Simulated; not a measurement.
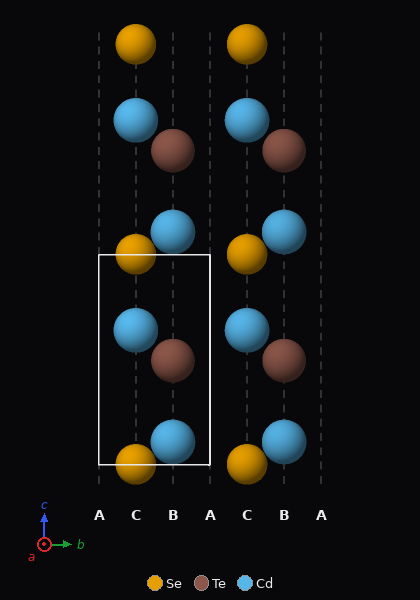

Projection along an edge of the hexagonal mesh, stacking direction c upwards. The dashed lines mark the three columns A (0, 0), B (1/3, 2/3) and C (2/3, 1/3). The sequence starts with the first layer at or above the cell's origin.

Cd2TeSe (space group P3m1, No. 156). Coordinates: the input geometry of an electronic-structure calculation (not necessarily at equilibrium); the starting structure was generated, so it need not be a known form of this composition.

Give the sequence of layers in one repeat, with element and column.

Se(C) – Cd(B) – Te(B) – Cd(C) (four layers in 7.34 Å).

How are the Se and Te layers alone stacked?

Se and Te layers alone: CB, the hexagonal close-packed type.

Which positions between or in the Se and Te layers do the other atoms fill?

Cd: two tetrahedral sites (per hexagonal cell).

The PBEsol single point behind this (4 atoms in its input) took 2 s of wall time on 4 threads of Arm Neoverse V2. The host was shared, so the time is rough. The program was a development build.
